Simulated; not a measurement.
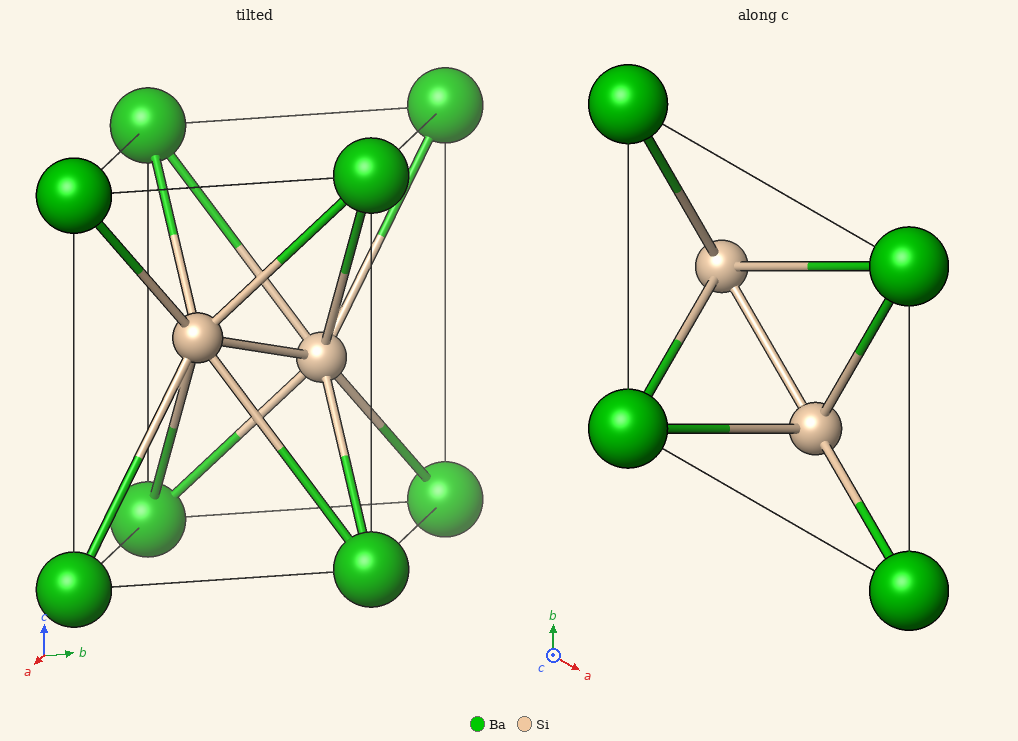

View slightly off an axis and along the c axis, drawn as a ball-and-stick model. One conventional unit cell is framed, with atoms on its boundary repeated. Cell: a = 4.07 Å, b = 4.07 Å, c = 5.33 Å, α = 90.00°, β = 90.00°, γ = 120.00°.

Origin of the cell: a structure based on an entry of the Crystallography Open Database. Earlier steps of the study may have refined or changed the cell and positions. It was run through an electronic-structure code as a DFT input.

**Caption:**

It has the composition BaSi$_{2}$. Space group P-3m1 (No. 164), lattice primitive hexagonal. The cell has 3 atoms, namely 1 Ba, 2 Si. The neighbours of Ba are twelve Si at about 3.3 to 3.8 Å. Each Si has six Ba and three Si (about 3.3 to 3.8 Å to Ba, 2.4 Å to Si). With all bonds counted the structure is a three-dimensional framework. Leaving out the bonds to Ba, what remains is Si layers parallel to (001).

Electronic-structure method: DFT r2SCAN, scalar-relativistic, plane waves, PAW. Parameters: E_cut = 500 eV, a 12×12×10 mesh of k-points, Gaussian smearing of 0.1 eV, no spin polarisation.

**What does the calculation say: metal or gapped?**

No gap: in this calculation bands cross the Fermi level.

**How are the electrons shared out in a Bader analysis?**

Ba +1.14 e; Si -0.57 e.

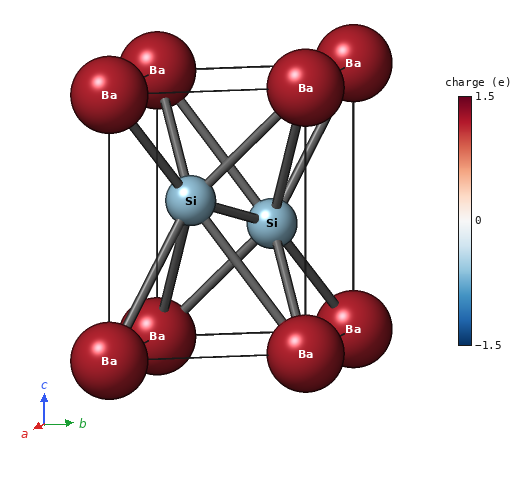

The atoms coloured by those charges. The run's cell of 3 atoms is drawn.

**Are forces and stress small enough to call this relaxed?**

Nearly. The largest force is 0.01 eV/Å. The pressure is -0.1 GPa, close to zero. The stress isn't hydrostatic: its largest component is 0.4 GPa in size.

Timing: the r2SCAN single point behind this (3 atoms in its input) took 77 s of wall time on one thread of Arm Neoverse V2, with a peak memory of 0.65 GiB. Command: `dft run input.yaml --threads 1 --pin off --max-ram 2048MiB --backend cpu --events-out ev --progress --plain --runs-dir out`. The host was shared with other jobs. The program was a development build.
